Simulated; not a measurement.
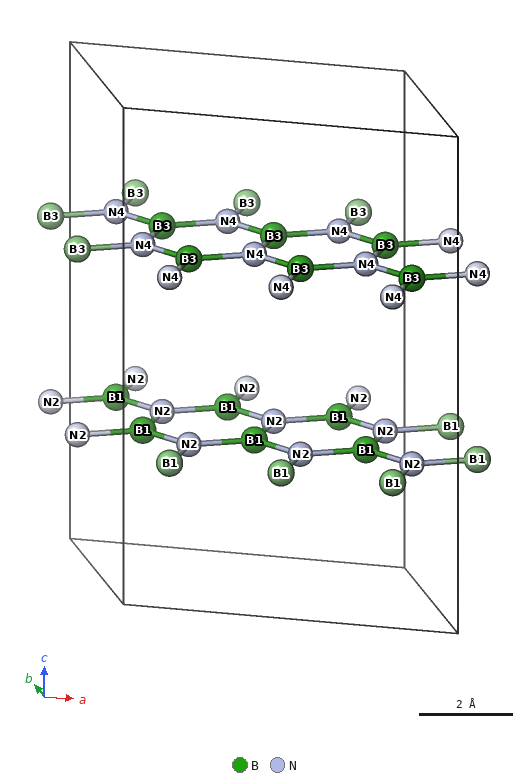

Figure 1. The input geometry (ball-and-stick view of the 3 × 2 repeat of the cell, with the vacuum cut short, seen slightly off an axis; neighbours outside the cell are drawn fainter; atoms are numbered from 1 in the order of the input). An atom can appear more than once, as a periodic image. Near neighbours in the periodic cell (some may lie outside the picture): B has 3 N at 1.45 Å; N has 3 B at 1.45 Å.

# Run report: BN, single-point calculation

BN (slab, 4 atoms in the cell), computed with DFT, PBE, dispersion d3bj, plane waves, PAW, PAW set soft_1, spin-polarised.

Some settings of this run were made unusual or wrong on purpose. Figures and captions count atoms from 1; the log counts them from 0 in places.

The input
```yaml
crystal:
  lattice:
    - [2.5081782805, 0.0, 0.0]
    - [-1.2540891402, 2.1721461081, 0.0]
    - [0.0, 0.0, 17.5]
  atoms:
    - { symbol: B, position: [0.3333333333, 0.6666666667, 0.2571428571] }
    - { symbol: "N", position: [0.6666666667, 0.3333333333, 0.2571428571] }
    - { symbol: B, position: [0.6666666667, 0.3333333333, 0.496] }
    - { symbol: "N", position: [0.3333333333, 0.6666666667, 0.496] }
basis:
  ecutwfc: 420
kpoints:
  mp_grid: { grid: [12, 12, 1] }
hamiltonian:
  xc: pbe
  pseudopotentials: { kind: paw, paw: { folder: soft_1 } }
  dispersion: d3bj
scf:
  occupations: { method: gaussian, width: 0.05 }
  max_iter: 60
output:
  forces: true
  eigenvalues: true
efield:
  axis: 3
  dipole_correction: true
  ramp_width: 0.04
magnetization:
  spin_polarized: true
  initial_magnetization: 40
```

Machine: 1 thread of Arm Neoverse V1, 24 GiB of memory available, shared host.

Launch command:
```bash
dft run input.yaml --threads 1 --pin off --max-ram 3072MiB --backend cpu --events-out ev --progress --plain --runs-dir out
```

Output
```
Engine: dft, aarch64-unknown-linux-gnu
Pseudopotentials: kind: paw
Pseudopotential: B, paw, valence charge 3, recommended cutoff 420 eV (normal), [file]
Pseudopotential: N, paw, valence charge 5, recommended cutoff 420 eV (normal), [file]
Functional definition: PBE
  parameter kappa = 0.804
  parameter beta = 0.06672455060314922
  exchange = pbe_x(kappa = kappa, mu = beta*pi^2/3)
  correlation = pbe_c(beta = beta)
Crystal: 4 atoms, lattice volume = 95.342 Å³
Basis set: ecut = 420 eV, 1877 PW (Γ), exchange–correlation on 36×36×240 points (8 copies of the dense FFT grid, shifted against one another)
Bands: 34, of which v1, the nominal top of the filled ones, is band 8 counted from 1 (7 counted from 0)
Symmetry: 6 space group operations
k-points: 19 of 144 (time reversal used)
Non-local potential: B, projectors of the file, l = 0: 2, l = 1: 2, l = 2: 1
Non-local potential: N, projectors of the file, l = 0: 2, l = 1: 2, l = 2: 1
PAW form: soft (Blöchl's): semilocal exchange-correlation on the pseudo side does not see the compensation charge
PAW one-centre angular grid: B, 110 points (default); XC on 64 Gauss nodes
PAW one-centre angular grid: N, 110 points (default); XC on 64 Gauss nodes
Initial density: superposition of atomic densities (neutral atoms: chi_scale 0, normalization atom)
Starting moments: Σ|m| = 40 μB on 4 of 4 sites
Initial wavefunctions: pseudopotential atomic-orbital guess
Functional: x = pbe(κ = 0.804, μ = 0.2195149727645171), c = pbe(β = 0.06672455060314922)
SCF iter   1: F=—  HF=-1058.858737 eV  |F-HF|=—  |Δ(HF+E_count)|=         —  Δρ=2.30e-1 (↑1.69e-1 ↓2.30e-1)  dr2=8.27e0  dr2_m=3.38e1  M=0.500 μB ∫|m|=1.063 μB  β_m=0.30  ethr=3.10e-3  p=0.000 e·Å  D=4.88e-6 V/Å  ΔV_dip=-0.00 eV  dr2_dipole=2.19e-7  V_vac-E_F(+/−)=6.55/6.55 eV  ⟨swp⟩=6.7  Hψ=6411  notcnv=0  defer=190
efield: sawtooth ramp at fractional position 0.8566 (placed from the atoms, in the widest stretch of the axis that holds none; the zero of the levels goes with the place), width 0.0400; the density the first Hamiltonian is built on has a dipole p = 0.000 e·Å; the dipole correction subtracts the counter field D = 4.88e-6 V/Å, which shifts the + side's vacuum level by -0.00 eV against the − side's; the planar-averaged density in the ramp window peaks in size at 5.9e-6 e/Å³
preconditioner: auto → LDOS  [metal: Δε(μ)=0.037 eV  Ē_g=24.066 eV  σ=0.050 eV  W_gap=0.36  n_scr=10 (ndim 8)  ℏωp=14.2 eV  f_vac=0.525  D(μ)=3.49/eV (n_scr^D=14)]
spin=Collinear: LDOS preconditioning applied to the charge; magnetization (m = ρ↑ − ρ↓) channel mixes plain (no charge-response kernel on spin).
SCF iter   2: F=—  HF=-1073.492469 eV  |F-HF|=—  |Δ(HF+E_count)|=    1.46e1  Δρ=1.67e-1 (↑1.23e-1 ↓1.67e-1)  dr2=4.98e0  dr2_m=1.78e1  M=0.000 μB ∫|m|=0.766 μB  β_m=0.30  ethr=3.10e-3  p=-0.001 e·Å  D=-9.99e-4 V/Å  ΔV_dip=0.02 eV  dr2_dipole=2.06e-6  V_vac-E_F(+/−)=6.13/6.11 eV  ⟨swp⟩=2.7  Hψ=2399  notcnv=0  defer=583  κ⁻¹=1.0e0(r=1)
preconditioner: auto → none  [insulator: Δε(μ)=1.298 eV  Ē_g=24.668 eV  σ=0.050 eV  W_gap=1.00  n_scr=10 (ndim 8)  ℏωp=14.8 eV  f_vac=0.527  D(μ)=0.00/eV (n_scr^D=0)  ε∞_Penn≈1.4]
SCF iter   3: F=—  HF=-1079.051134 eV  |F-HF|=—  |Δ(HF+E_count)|=    5.56e0  Δρ=1.07e-1 (↑1.07e-1 ↓9.65e-2)  dr2=3.69e-1  dr2_m=8.89e0  M=0.000 μB ∫|m|=0.575 μB  β_m=0.30  ethr=3.10e-3  p=0.000 e·Å  D=2.97e-5 V/Å  ΔV_dip=-0.00 eV  dr2_dipole=8.99e-7  V_vac-E_F(+/−)=3.86/3.86 eV  ⟨swp⟩=4.3  Hψ=2590  notcnv=0  defer=597  κ⁻¹=5.6e-2(r=2)
SCF iter   4: F=—  HF=-1082.230312 eV  |F-HF|=—  |Δ(HF+E_count)|=    3.18e0  Δρ=7.28e-2 (↑7.28e-2 ↓7.13e-2)  dr2=1.31e-1  dr2_m=4.48e0  M=0.000 μB ∫|m|=0.457 μB  β_m=0.30  ethr=2.30e-3  p=0.000 e·Å  D=5.03e-4 V/Å  ΔV_dip=-0.01 eV  dr2_dipole=9.24e-8  V_vac-E_F(+/−)=3.96/3.97 eV  ⟨swp⟩=2.6  Hψ=1925  notcnv=0  defer=577  κ⁻¹=5.8e-3(r=3)
SCF iter   5: F=—  HF=-1083.799048 eV  |F-HF|=—  |Δ(HF+E_count)|=    1.57e0  Δρ=5.15e-2 (↑4.97e-2 ↓5.15e-2)  dr2=1.08e-2  dr2_m=2.24e0  M=0.000 μB ∫|m|=0.355 μB  β_m=0.30  ethr=8.20e-4  p=0.000 e·Å  D=1.01e-4 V/Å  ΔV_dip=-0.00 eV  dr2_dipole=1.99e-8  V_vac-E_F(+/−)=3.29/3.29 eV  ⟨swp⟩=3.0  Hψ=1450  notcnv=0  defer=577  κ⁻¹=1.0e-4(r=4)
SCF iter   6: F=—  HF=-1084.516179 eV  |F-HF|=—  |Δ(HF+E_count)|=   7.17e-1  Δρ=3.65e-2 (↑3.60e-2 ↓3.65e-2)  dr2=1.75e-3  dr2_m=1.15e0  M=0.000 μB ∫|m|=0.282 μB  β_m=0.30  ethr=6.76e-5  p=0.000 e·Å  D=5.53e-5 V/Å  ΔV_dip=-0.00 eV  dr2_dipole=1.91e-10  V_vac-E_F(+/−)=3.32/3.32 eV  ⟨swp⟩=2.8  Hψ=1524  notcnv=0  defer=574  κ⁻¹=1.3e-5(r=5)
SCF iter   7: F=—  HF=-1084.873703 eV  |F-HF|=—  |Δ(HF+E_count)|=   3.58e-1  Δρ=2.62e-2 (↑2.62e-2 ↓2.59e-2)  dr2=2.20e-4  dr2_m=5.92e-1  M=0.000 μB ∫|m|=0.225 μB  β_m=0.30  ethr=1.09e-5  p=0.000 e·Å  D=5.31e-5 V/Å  ΔV_dip=-0.00 eV  dr2_dipole=3.75e-10  V_vac-E_F(+/−)=3.33/3.33 eV  ⟨swp⟩=2.5  Hψ=1481  notcnv=0  defer=575
Mixer restart at iter 7: flushing history
spin-set hold released at iteration 7 (site moments contracting): the magnetisation degrees of freedom join the quasi-Newton model from the next iteration; the mixer history was flushed
SCF iter   8: F=—  HF=-1085.051560 eV  |F-HF|=—  |Δ(HF+E_count)|=   1.78e-1  Δρ=1.88e-2 (↑1.87e-2 ↓1.88e-2)  dr2=2.11e-5  dr2_m=3.08e-1  M=0.000 μB ∫|m|=0.180 μB  β_m=0.30  ethr=1.37e-6  p=0.000 e·Å  D=4.18e-5 V/Å  ΔV_dip=-0.00 eV  dr2_dipole=3.08e-10  V_vac-E_F(+/−)=3.38/3.38 eV  ⟨swp⟩=3.3  Hψ=1540  notcnv=0  defer=575  κ⁻¹=1.0e0(r=1)
density mixer auto → broyden: gapped, with few screened modes (density of states about μ 0.00 of a free-electron gas's, 10 screened modes)
SCF iter   9: F=—  HF=-1085.233716 eV  |F-HF|=—  |Δ(HF+E_count)|=   1.82e-1  Δρ=1.58e-3 (↑1.44e-3 ↓1.58e-3)  dr2=2.17e-5  dr2_m=2.00e-3  M=0.000 μB ∫|m|=0.053 μB  β_m=0.30  ethr=1.32e-7  p=0.000 e·Å  D=5.39e-6 V/Å  ΔV_dip=-0.00 eV  dr2_dipole=5.43e-15  V_vac-E_F(+/−)=3.53/3.53 eV  ⟨swp⟩=4.4  Hψ=2548  notcnv=0  defer=574  κ⁻¹=4.3e-4(r=2)
SCF iter  10: F=—  HF=-1085.235392 eV  |F-HF|=—  |Δ(HF+E_count)|=   1.68e-3  Δρ=1.00e-3 (↑1.00e-3 ↓9.81e-4)  dr2=2.00e-6  dr2_m=8.60e-4  M=0.000 μB ∫|m|=0.035 μB  β_m=0.30  ethr=1.32e-7  p=0.000 e·Å  D=4.93e-6 V/Å  ΔV_dip=-0.00 eV  dr2_dipole=1.05e-12  V_vac-E_F(+/−)=3.53/3.53 eV  ⟨swp⟩=3.2  Hψ=1402  notcnv=0  defer=564  κ⁻¹=1.9e-4(r=3)
SCF iter  11: F=—  HF=-1085.236744 eV  |F-HF|=—  |Δ(HF+E_count)|=   1.35e-3  Δρ=8.73e-5 (↑8.73e-5 ↓7.06e-5)  dr2=2.72e-6  dr2_m=4.74e-6  M=0.000 μB ∫|m|=0.002 μB  β_m=0.30  ethr=1.25e-8  p=0.000 e·Å  D=6.29e-6 V/Å  ΔV_dip=-0.00 eV  dr2_dipole=1.29e-12  V_vac-E_F(+/−)=3.53/3.53 eV  ⟨swp⟩=4.2  Hψ=1821  notcnv=0  defer=564  κ⁻¹=4.7e-7(r=4)
SCF iter  12: F=—  HF=-1085.236757 eV  |F-HF|=—  |Δ(HF+E_count)|=   1.32e-5  Δρ=4.69e-5 (↑3.51e-5 ↓4.69e-5)  dr2=2.82e-6  dr2_m=6.92e-7  M=0.000 μB ∫|m|=0.001 μB  β_m=0.30  ethr=1.25e-8  p=0.000 e·Å  D=4.66e-6 V/Å  ΔV_dip=-0.00 eV  dr2_dipole=1.93e-12  V_vac-E_F(+/−)=3.53/3.53 eV  ⟨swp⟩=2.1  Hψ=1103  notcnv=0  defer=560  κ⁻¹=1.9e-7(r=5)
SCF iter  13: F=—  HF=-1085.236759 eV  |F-HF|=—  |Δ(HF+E_count)|=   1.42e-6  Δρ=9.70e-6 (↑6.44e-6 ↓9.70e-6)  dr2=5.19e-8  dr2_m=4.62e-8  M=0.000 μB ∫|m|=0.000 μB  β_m=0.30  ethr=6.25e-10  p=0.000 e·Å  D=5.50e-6 V/Å  ΔV_dip=-0.00 eV  dr2_dipole=1.77e-14  V_vac-E_F(+/−)=3.53/3.53 eV  ⟨swp⟩=11.8  Hψ=9301  notcnv=0  κ⁻¹=2.6e-8(r=6)
SCF iter  14: F=—  HF=-1085.236759 eV  |F-HF|=—  |Δ(HF+E_count)|=   1.03e-7  Δρ=1.55e-6 (↑1.43e-6 ↓1.55e-6)  dr2=2.24e-9  dr2_m=1.62e-9  M=0.000 μB ∫|m|=0.000 μB  β_m=0.30  ethr=3.24e-10  p=0.000 e·Å  D=5.68e-6 V/Å  ΔV_dip=-0.00 eV  dr2_dipole=3.58e-15  V_vac-E_F(+/−)=3.53/3.53 eV  ⟨swp⟩=5.9  Hψ=4747  notcnv=0  κ⁻¹=3.2e-9(r=7)
SCF iter  15: F=—  HF=-1085.236759 eV  |F-HF|=—  |Δ(HF+E_count)|=  1.43e-10  Δρ=1.37e-6 (↑1.06e-6 ↓1.37e-6)  dr2=1.02e-9  dr2_m=1.10e-9  M=0.000 μB ∫|m|=0.000 μB  β_m=0.30  ethr=1.40e-11  p=0.000 e·Å  D=5.64e-6 V/Å  ΔV_dip=-0.00 eV  dr2_dipole=1.05e-17  V_vac-E_F(+/−)=3.53/3.53 eV  ⟨swp⟩=3.1  Hψ=3701  notcnv=0  κ⁻¹=4.4e-10(r=8)
SCF iter  16: F=—  HF=-1085.236759 eV  |F-HF|=—  |Δ(HF+E_count)|=   1.22e-9  Δρ=2.35e-7 (↑2.30e-7 ↓2.35e-7)  dr2=5.38e-11  dr2_m=4.03e-11  M=0.000 μB ∫|m|=0.000 μB  β_m=0.30  ethr=6.39e-12  p=0.000 e·Å  D=5.62e-6 V/Å  ΔV_dip=-0.00 eV  dr2_dipole=5.29e-16  V_vac-E_F(+/−)=3.53/3.53 eV  ⟨swp⟩=4.2  Hψ=3982  notcnv=0  κ⁻¹=7.1e-11(r=8)
SCF iter  17: F=-1085.236759 eV  HF=-1085.236759 eV  |F-HF|=6.82e-13  |Δ(HF+E_count)|=  5.96e-11  Δρ=1.21e-7 (↑1.21e-7 ↓6.51e-8)  dr2=4.37e-12  dr2_m=6.79e-12  M=0.000 μB ∫|m|=0.000 μB  ethr=1.00e-12  p=0.000 e·Å  D=5.64e-6 V/Å  ΔV_dip=-0.00 eV  dr2_dipole=6.34e-19  V_vac-E_F(+/−)=3.53/3.53 eV  ⟨swp⟩=2.0  Hψ=1740  notcnv=0
SCF 1 converged in 17 iterations: F = -1085.236759 eV  dr2 = 4.37e-12
  greatest PAW one-centre occupation: 0.799 electrons in one spin orbital (limit 2), on the N atom at site 3 (counted from 0), in its partial waves of l = 0
```

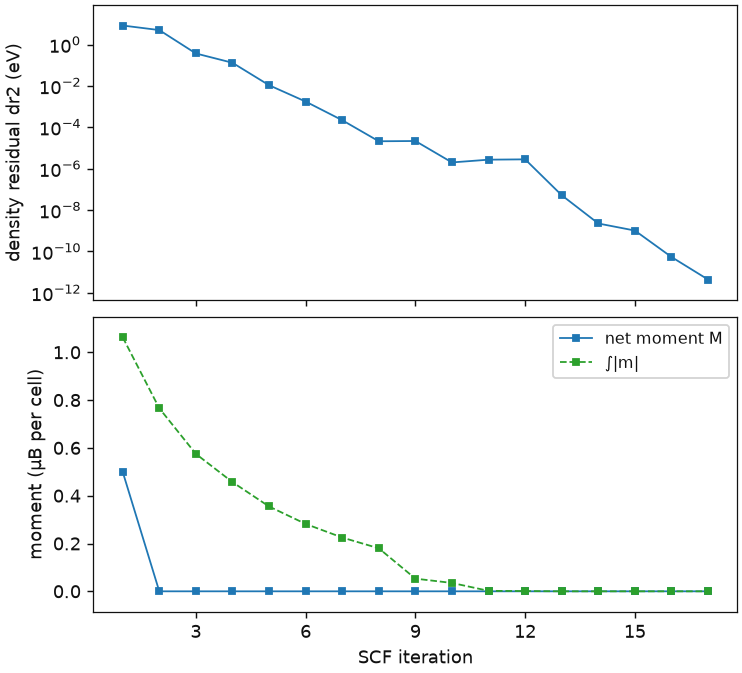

Figure 2. Convergence of the self-consistent field: density residual dr2 and magnetic moment against the SCF iteration. The residual falls almost steadily, with no more than small rises. The net moment goes from 0.5 to 0.0 μB per cell, and ∫|m| falls to zero.

```
WARN: the starting moments were not kept: the SCF closed with an absolute magnetisation of 1.4e-6 μB, where they sum to 40 μB in size (4 sites). That is at most 0.1 of that sum. Measured as dr2_m measures the in/out step, that magnetisation stands 4.5e-13 eV from none, at or under the dr2_threshold of 1.0e-7 eV: it is no larger than a step whose dr2_m would equal this threshold. The system may hold no moment; this SCF shows only that its start led to no more than that. To try another start: raise the starting moments (crystal.atoms[].spin, magnetization.per_species, magnetization.initial_magnetization, or on a non-collinear deck that types none of these the spinor_matrix: blocks that start its atoms; where the total moment is fixed, keep their sum and leave initial_magnetization as it is; typed ones take the place of any that the run laid by itself, positive ones on a crystal's lanthanoids without a Hubbard term where scf.initial_density.shell_occupations: [] is typed) or, if the notice of its spin-set hold's release reads "site moments contracting" or "site moments show no strong build", lengthen the hold (scf.mixing.spin_hold: { on: { confirm: 4 } }). Each may lead to a state that holds a moment. A second SCF, from the converged charge density, with the starting moments and any scf.initial_density.shell_occupations laid on it anew, would have followed, and was not run: the deck does not ask for one (magnetization.retry_lost_moments is false, the default). To let it run, set magnetization.retry_lost_moments: true and run the deck again, where that key's refused combinations let it; where memory then withholds it, that run's warning says so.
this state was not tested for a lower state beside it, because the mixer in use, unlike msr1, does not test its closes by its own steps (another_mixer; see scf.mixing.algorithm and scf.lower_state_search)
SCF converged after 17 iterations
Magnetization: 0.0000 μB (8.0000 up, 8.0000 down)
Absolute magnetization: 0.0000 μB (∫|ρ↑−ρ↓|, with the PAW one-centre terms)
Spin contamination: 0.0000 ħ² per cell (⟨S²⟩ above its minimum at these occupations)
Per-site moments (μB) at R_I (Å): [(7.138508275251117e-8, 0.5973401797320885), (1.6709053754985832e-8, 0.5973401797320885), (7.056545273191686e-8, 0.5973401797320885), (1.731269635214538e-8, 0.5973401797320885)]
Free energy (F): -1085.236759 eV
Harris-Foulkes:  -1085.236759 eV  (|F-HF|=6.82e-13)
Internal energy: -1085.236759 eV  (E = F + TS)
E sigma→0 (E₀):  -1085.236759 eV
Fermi energy:    0.472428 eV
Dipole field:    D = 0.000006 V/Å  (p = 0.000003 e·Å, saw-weighted, corrected)
Work function:   Φ+ = 3.5291 eV   Φ− = 3.5291 eV
Levels:          The Fermi level and band energies are counted from a zero that moves with the ramp; work functions are not
--- Per-component energies (eV) ---
  E_band       = -142.970791
  E_kinetic    = 362.043435
  E_local      = -5014.156568  (includes V_loc(G=0)·N_el)
  E_nonlocal   = 86.117919
  E_hartree    = 2348.504281
  E_xc         = -183.695388
  E_vxc        = -226.502181  (∫ρ·V_xc dr)
  E_paw        = -413.991955  (= ΣΔE_a)
  E_vpaw       = -47.483885  (= ΣTr[D̂ρ^β])
  E_aug_tail   = 0.001847  (compensation charges beyond the density's cutoff)
  E_efield     = 0.000000  (sawtooth field / dipole correction)
  E_vefield    = 0.000000  (∫n·V_field dr)
  E_ewald      = 1730.305165
  E_disp       = -0.365495  (pairwise vdW)
  E_smearing   = -0.000000  (= −TS)
  E_closure    = -0.000000  (closes the sum)
  Σ components = -1085.236759   (vs F -1085.236759, Δ=0.00e0)
--- Forces (eV/Å), atoms counted from 1 ---
  atom   1  B      0.00000000    -0.00000000     0.02941219
  atom   2  N      0.00000000     0.00000000     0.01786532
  atom   3  B      0.00000000     0.00000000    -0.02942144
  atom   4  N      0.00000000    -0.00000000    -0.01786525
  max |Σ_I F_I| component: 9.18e-6 eV/Å
--- Band table (eV; the first three rows and the last of 38) ---
  k-point 0 ↑: bands = ["-19.4604", "-19.4405", "-7.1839", "-6.8878", "-3.1576", "-3.1576", "-3.1566", "-3.1566", "2.7589", "3.4359", "4.1063", "5.3904", "6.2163", "8.5030", "9.2151", "9.7580", "9.7580", "9.7653", "9.7653", "10.5905", "11.4787", "12.1490", "12.8800", "15.3317", "15.9766", "19.2990", "21.7984", "23.6254", "23.6437", "26.4720", "27.5430", "27.5430", "27.9413", "28.2018"]
  k-point 1 ↑: bands = ["-19.3271", "-19.3076", "-7.0034", "-6.7109", "-3.7162", "-3.7147", "-3.4148", "-3.4134", "2.9918", "3.6542", "4.3206", "5.5746", "6.4384", "8.6229", "9.2840", "9.6761", "9.8442", "10.3460", "10.3533", "10.3589", "11.5633", "12.1857", "13.1078", "15.4890", "16.1497", "19.3402", "22.0234", "23.9193", "24.0025", "25.3300", "25.9312", "26.2086", "26.9632", "27.3158"]
  k-point 2 ↑: bands = ["-18.9347", "-18.9163", "-6.4698", "-6.1886", "-5.1241", "-5.1211", "-4.0416", "-4.0397", "3.6522", "4.2866", "4.9349", "6.0841", "7.0485", "8.7416", "8.9379", "9.4853", "9.5148", "10.7355", "11.0976", "11.9425", "11.9505", "13.1089", "13.7788", "16.0131", "16.5866", "19.4324", "21.8543", "23.0412", "23.6158", "24.0799", "24.4110", "24.9119", "25.2087", "25.9476"]
  k-point 18 ↓: bands = ["-15.8048", "-15.8047", "-9.6997", "-9.6894", "-8.9705", "-8.9704", "-1.8148", "-1.8147", "2.8602", "2.8602", "10.0212", "11.0940", "11.4624", "11.4625", "12.5594", "13.6315", "13.6315", "14.1777", "14.5327", "14.5328", "14.7928", "15.5977", "15.6680", "15.6680", "15.8419", "15.8419", "16.3283", "16.3283", "16.8817", "17.5693", "17.5693", "18.6567", "19.5141", "19.5309"]
```

Outcome

| quantity | value |
| --- | --- |
| outcome | converged |
| electrons treated | 16 |
| free energy | −1085.2368 eV |
| Fermi energy | 0.472 eV |
| gap on the k-point mesh | 4.57 eV |
| net moment of the cell | 0.00 μB |
| integrated absolute moment | 0.00 μB |
| largest force (length of the vector) | 0.029 eV/Å |
| wall time | 23 s |
| peak memory | 0.36 GiB |

Remarks

The input was spoiled on purpose: a spin that needn't suit the system (`magnetization`). It hardly changed the energy here: the run converged to that of the sound run within 1 meV per atom. Warnings of the run: starting moments were lost or changed; no lower state was ruled out.
